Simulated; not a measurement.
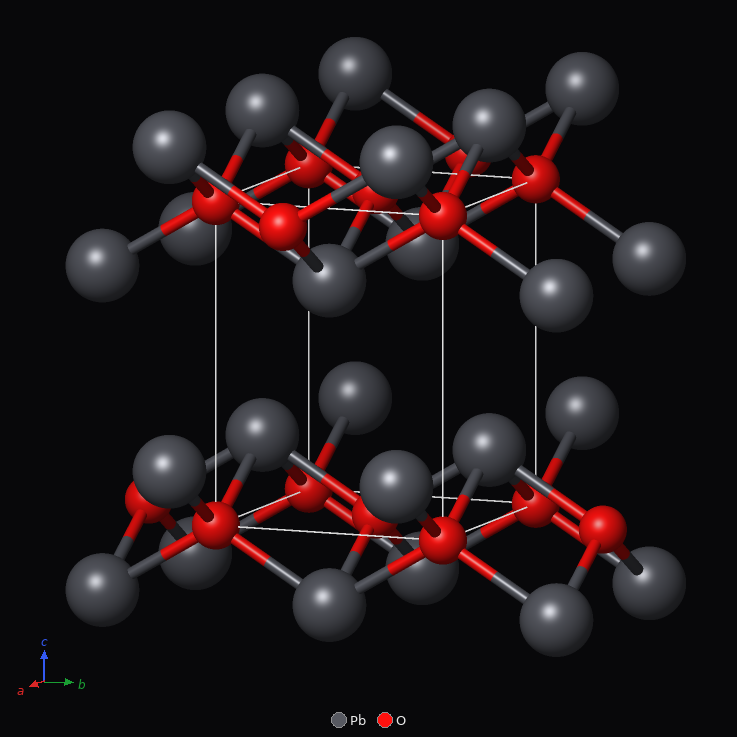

Shown here is a ball-and-stick view of the crystal, taken slightly off an axis. The edges of the conventional unit cell are marked. Bonded atoms from the next cells complete the picture. Cell: a = 3.99 Å, b = 3.99 Å, c = 5.35 Å, α = 90.00°, β = 90.00°, γ = 90.00°.

It goes back to a structure type known for this compound. Earlier steps of the study, as a rule a relaxation of our own, may have changed the cell and positions, so they can lie some per cent off the listed ones. It went into a calculation with the program.

Explain the picture.

The material is PbO. The symmetry is that of P4/nmm (No. 129), on a primitive tetragonal lattice. Content of the cell: 2 Pb, 2 O (Z = 2). Pb is linked to four O at about 2.3 Å. Around each O lie four Pb in a distorted tetrahedral arrangement at about 2.3 Å. The contacts within bonding distance build PbO layers parallel to (001).

Level of theory and settings: DFT r2SCAN, scalar-relativistic, plane waves, PAW, plane waves up to 500 eV, Brillouin-zone sampling on a 6×6×4 mesh, Gaussian smearing of 0.05 eV, no spin polarisation.

Metal or not?

A semiconductor at this level, with a gap of 1.85 eV, indirect.

What are the atomic charges by Bader's partition?

Pb +1.23 e; O -1.23 e.

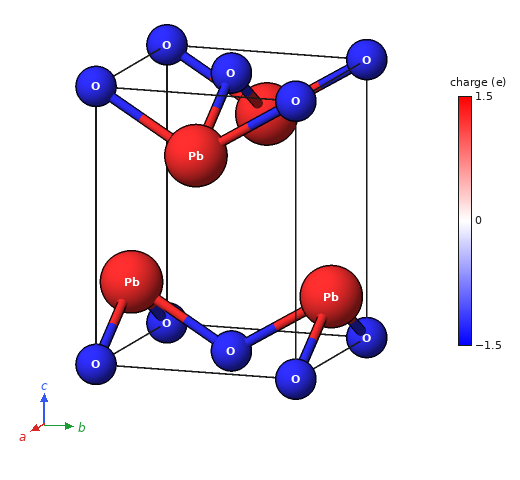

The atoms coloured by those charges. The run's cell of 4 atoms is drawn.

Are forces and stress small enough to call this relaxed?

Yes. All forces vanish to within 0.01 eV/Å. The pressure is 0.0 GPa, close to zero.

The r2SCAN single point behind this (4 atoms in its input) took 14 s on 4 threads of Arm Neoverse V2, with a peak memory of 0.62 GiB. Launch command: `dft run input.yaml --threads 4 --pin off --max-ram 7168MiB --backend cpu --events-out ev --progress --plain --runs-dir out`. The host was shared, and the program was a development build.
